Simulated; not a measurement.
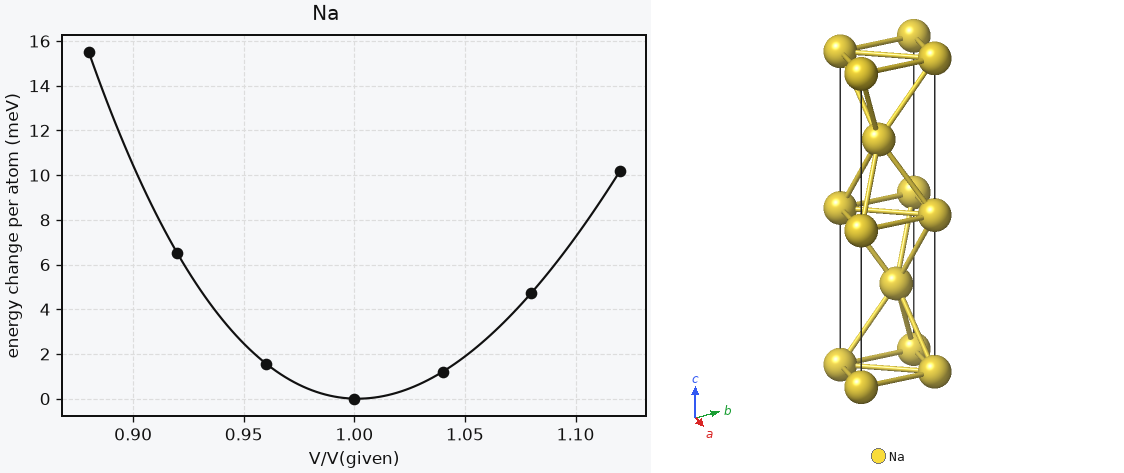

The picture above shows the energy change per atom against V/V(given) for Na, space group P6_3/mmc (No. 194). The conventional cell is drawn beside the plot.

Cell as given: a = 3.829 Å, b = 3.829 Å, c = 12.449 Å, α = 90.00°, β = 90.00°, γ = 120.00°; 4 atoms.

Computed with an electronic-structure code: plane-wave DFT, scalar-relativistic PAW made under PBE with cores redone for the functional, no dispersion; the given relaxed cell is scaled uniformly, energy at zero smearing counts from the unscaled cell, pressure at the given Fermi-Dirac smearing is positive in compression. Level: RPBE, no spin polarisation.

```csv
setting,value
wave cutoff,420 eV
smearing width,0.1 eV
k mesh,11×11×3
```

V(given) is 39.51 Å³/atom.

Question: Give the fitted equation-of-state parameters.

Answer: A third-order Birch–Murnaghan fit gives V0 = 39.56 Å³/atom, B0 = 7 GPa and B′ = 3.7.

Time and hardware: 7 timed runs behind this (RPBE equation of state; inputs of 4 atoms) took 1.1 to 1.4 s of wall time each (median 1.2 s), on 2 threads (processor not recorded). The program was a development build.
